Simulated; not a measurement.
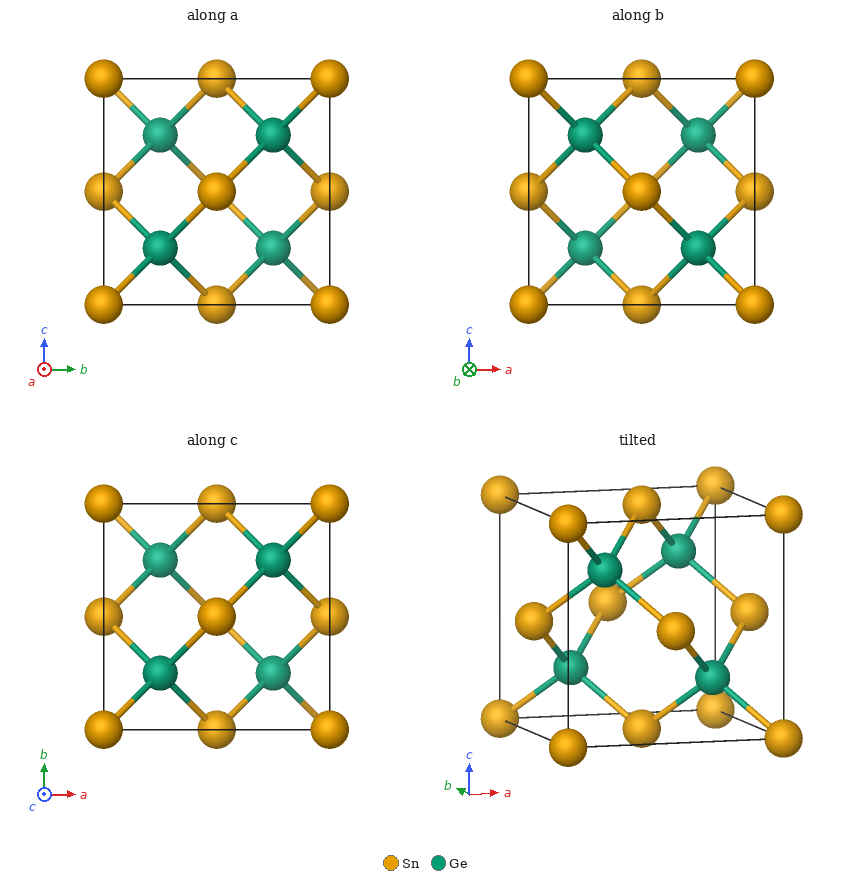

We look at a ball-and-stick model of the crystal along the a axis, along the b axis, along the c axis and slightly off an axis. The conventional unit cell is drawn as a box.

Lattice parameters: a = 5.825 Å, b = 5.825 Å, c = 5.825 Å, α = 90.00°, β = 90.00°, γ = 90.00°.

Record the structure as a table of Wyckoff sites.

Space group F-43m (No. 216).
```json
{"atom": "Sn", "site": "4a", "x": "0.0000", "y": "0.0000", "z": "0.0000"}
{"atom": "Ge", "site": "4d", "x": "0.2500", "y": "0.2500", "z": "0.7500"}
```

The cell started as a structure type filled with these elements by a generator (whether the compound takes this form wasn't checked). The cell was then strained or its atoms displaced on purpose. The program was used for an electronic-structure calculation on it.

At this level of theory the cell isn't at rest (compressed, at 12 GPa), so its distances can differ from those at equilibrium, the more so the softer the solid.

Run time: the HSE06 single point behind this (2 atoms in its input) took 85 s of wall time on 2 threads (processor not recorded). The program was a development build.
